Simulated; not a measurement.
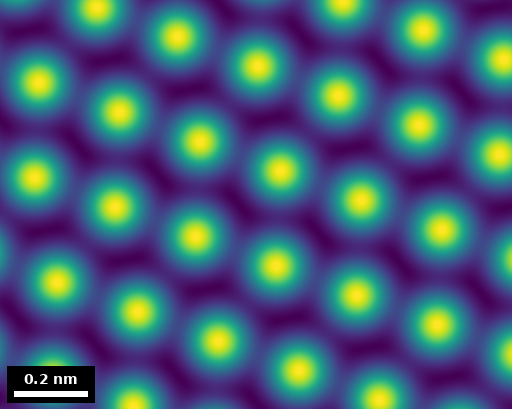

Integrated-DPC-like image of Mo (P6_3/mmc, No. 194). Simulated as the projected potential of neutral atoms (B = 0.3 Å²) blurred by a 1.03 Å probe, the thin-sample limit of integrated differential phase contrast. The display is stretched by a gamma of 0.8; percentages refer to the linear signal. Atomic positions: the input geometry of an electronic-structure calculation (not necessarily at equilibrium); the starting structure was generated, so it need not be a known form of this composition.

```xyz
2
Lattice="2.7078 0.0000 0.0000 -1.3539 2.3450 0.0000 0.0000 0.0000 4.9576" Properties=species:S:1:pos:R:3 pbc="T T T"
Mo    0.0000    1.5633    3.7182
Mo    1.3539    0.7817    1.2394
```

Question: Which beam direction gives this image, [311], [210], [100] or [001]? (Directions equivalent by symmetry count as one.)

Answer: [100]. The projected cells are 1.70 × 2.12 Å, 92° for [311]; 1.35 × 2.48 Å, 90° for [210]; 2.34 × 4.96 Å, 90° for [100]; 2.71 × 2.71 Å, 120° for [001], and the image repeats as the [100] one does.

The HSE06 single point behind this (2 atoms in its input) needed 3.5 min on 4 threads (processor not recorded). The program was a development build.
